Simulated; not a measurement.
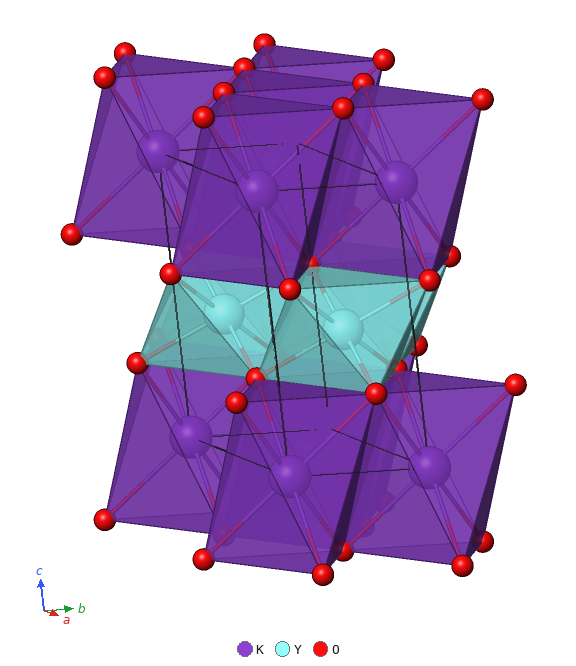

A polyhedral rendering, viewed slightly off an axis. One conventional unit cell is framed, with atoms on its boundary repeated. Some atoms of the next cells are drawn as well.

KYO$_{2}$, space group C2/m (No. 12), a = 5.987 Å, b = 3.374 Å, c = 6.507 Å, α = 90.00°, β = 107.86°, γ = 90.00°. The initial geometry was a structure type filled with these elements by a generator (whether the compound takes this form wasn't checked). The cell was then strained or its atoms displaced on purpose. The program was used for an electronic-structure calculation on it.

This one geometry was computed with an electronic-structure code (DFT, plane waves, PAW) at three levels of theory: HSE06, r2SCAN and PBE. It was relaxed with r2SCAN and then strained.

> Which level gives the highest pressure at this volume, and what does that say about its equilibrium volume?

Highest: PBE (4.6 GPa), which points to the largest equilibrium volume. Lowest, with the smallest volume: HSE06 (2.1 GPa) and r2SCAN (2.5 GPa). Levels within 0.5 GPa of each other can't be told apart.

> How does the band gap change with the level of theory?

PBE: a gap of 4.00 eV, indirect; r2SCAN: a gap of 4.50 eV, indirect; HSE06: a gap of 5.57 eV, indirect.

> Collect the results in a table.

| level | cutoff (eV) | k-mesh of the run's cell | gap (eV) | pressure (GPa) |
| --- | --- | --- | --- | --- |
| HSE06 | 420 | 6×6×6 | 5.57 | 2.1 |
| r2SCAN | 500 | 8×8×8 | 4.50 | 2.5 |
| PBE | 420 | 8×8×8 | 4.00 | 4.6 |

Gaps are taken on the k-mesh or band path of each run.

Wall time of the runs with 4 atoms in the input: PBE single point, 2.5 s; r2SCAN single point, 7 s; HSE06 single point, 90 s. They ran on 4 threads (processor not recorded). Each time covers all that its run computed. The program was a development build.
